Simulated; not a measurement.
# WS: what the fields show

```
CELL_PARAMETERS angstrom
4.31293 0.00000 0.00000
0.00000 4.31293 0.00000
0.00000 0.00000 4.94945
ATOMIC_POSITIONS crystal
W 0.00000 0.00000 0.50000
W 0.50000 0.50000 0.00000
S 0.00000 0.00000 0.00000
S 0.50000 0.50000 0.50000
```

Space group I4/mmm; a generated structure, not necessarily the stable one; computed pressure about −25 GPa in this cell.

The calculation used Kohn-Sham DFT of a periodic cell, r2SCAN0, built-in PAW.

The density is the valence pseudo-density of a PAW calculation; it isn't the true density close to the nuclei.

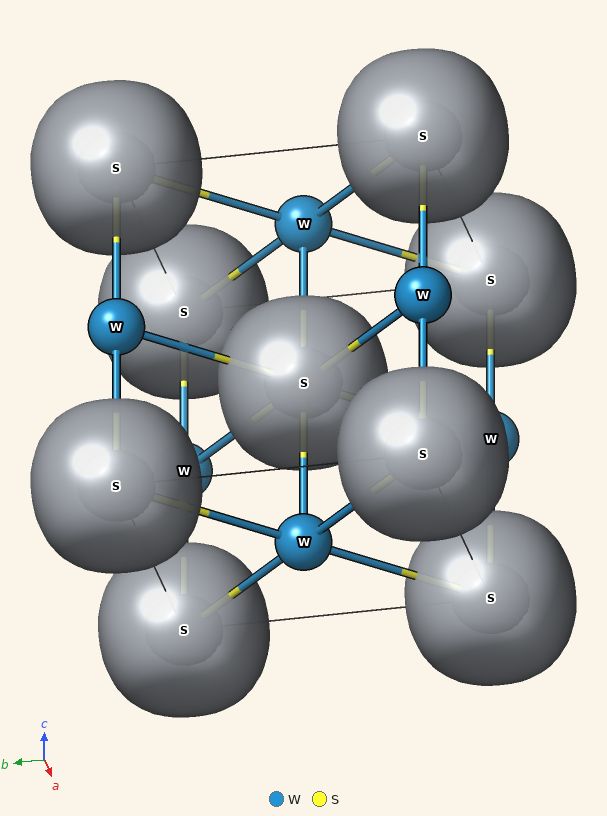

Figure 1. Isosurface of the electron localisation function at 0.65 (grey), seen at an oblique angle. Core shells and regions of very low density are left out. Sticks mark near contacts.

### Describe the localisation domains.

The ELF exceeds this value in two regions wrapped around S (the valence shell of each), counted in one cell of 4 atoms. Any copies at cell faces, edges or corners count once. Along the contacts the grid gives the following. W–S (2.47 Å): the ELF peaks at about 0.85 in the valence shell of S, 0.8 Å from its nucleus, and is about 0.35 at the midpoint.

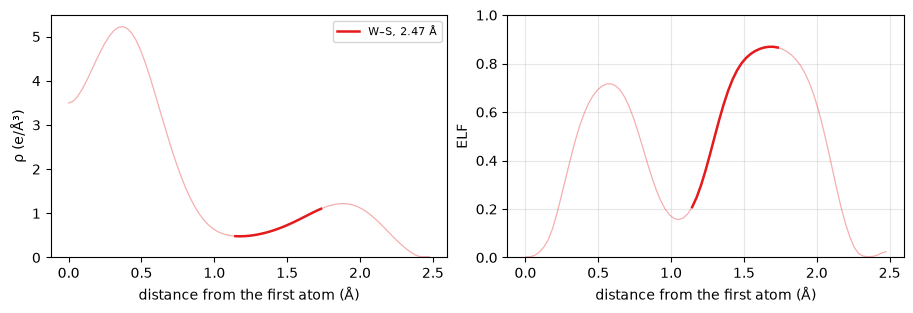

Figure 2. Valence charge density (pseudo) and ELF along straight lines between neighbouring atoms. Thin, pale parts lie inside the atomic spheres.

### What can be read from the curves?

W–S (2.47 Å): the density is about 0.49 e/Å³ at the midpoint; the ELF peaks at about 0.85 in the valence shell of S, 0.8 Å from its nucleus, and is about 0.35 at the midpoint.

### Does the calculation make it a metal, or give it a gap?

It has no gap at the Fermi level in this calculation; for some compounds with open d or f shells that is a failure of the functional, or of the magnetic order tried, and not a property.

Timing: the r2SCAN0 single point behind this (2 atoms in its input) needed 13 s of wall time on one NVIDIA H100 GPU, with 2 threads of AMD EPYC 7R13 (Zen 3). The host was shared with other jobs. The program was a development build.
